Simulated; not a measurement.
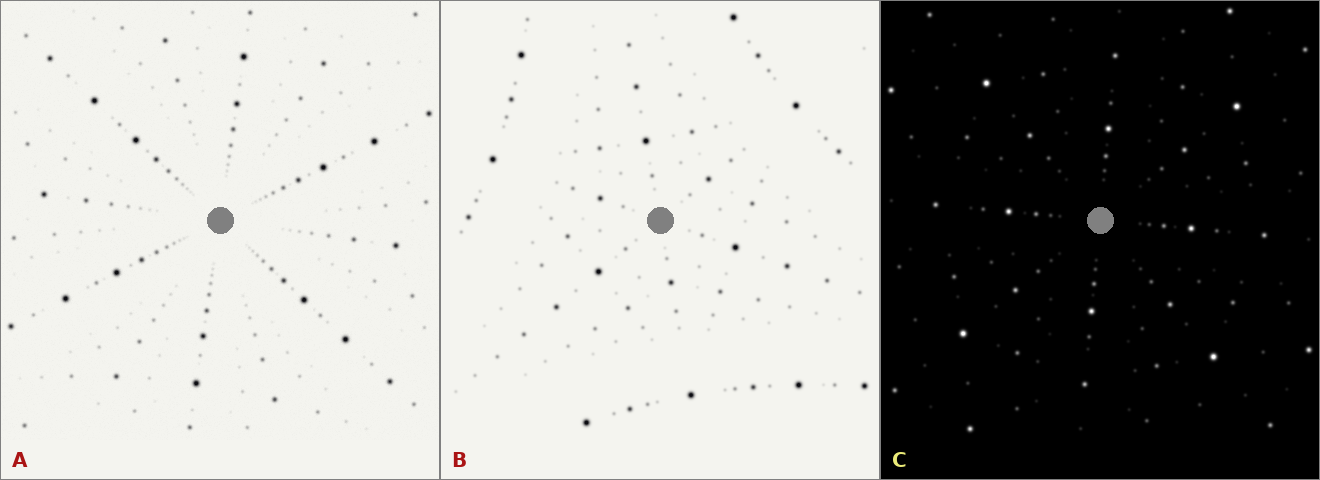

Simulated back-reflection Laue patterns (white X-rays, 0.45 to 2.2 Å, flat plate covering ±45° about the beam, kinematic intensities, seen from the source). Crystal: Bi, space group Im-3m (No. 229), a = 3.961 Å. Structure: the input geometry of an electronic-structure calculation (not necessarily at equilibrium); the starting structure was generated, so it need not be a known form of this composition.

**The directions [001], [110], [111] point towards the source, in some order. Which is which?**

A: [110], symmetry 2mm (a twofold axis with two mirror lines). B: [111], symmetry 3m (a threefold axis with three mirror lines). C: [001], symmetry 4mm (a fourfold axis with mirror lines). The Laue class is m-3m.

The r2SCAN single point behind this needed 6.3 s on 2 threads (processor not recorded). The program was a development build.
